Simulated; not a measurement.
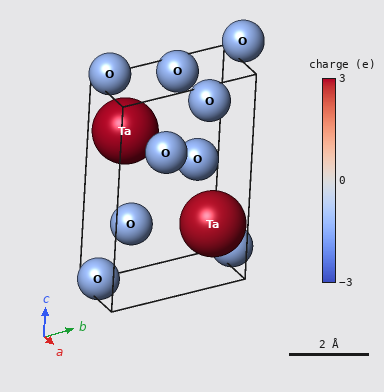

We look at a spheres-only model of the crystal slightly off an axis. The simulation cell is outlined; an atom on or near a face, edge or corner is repeated at each equivalent position. The atoms of this Ta2O5 cell are coloured by their Bader charge.

Level of theory and settings: DFT, PAW plane waves, r2SCAN, an energy cutoff of 500 eV, k-mesh 5×5×3, cold smearing of 0.012 eV, no spin polarisation. The pressure of the cell is 18 GPa.

**Give the charges by element.**

Most positive: Ta; most negative: O. Charges: about Ta +2.9 to +3.0 e; O -1.2 to -1.1 e. The transfer is large, as in an ionic solid.

The model is a known structure type with the cell strained and the atoms shaken on purpose; its atoms and cell weren't optimised. A calculation with the program used it as input.

At this level of theory the cell isn't at rest (compressed, at 18 GPa and force components up to 7.3 eV/Å), so its distances can differ from those at equilibrium, the more so the softer the solid.

Cost: the run behind this (7 atoms in its input) took 91 s of wall time on 2 threads (processor not recorded). The program was a development build.
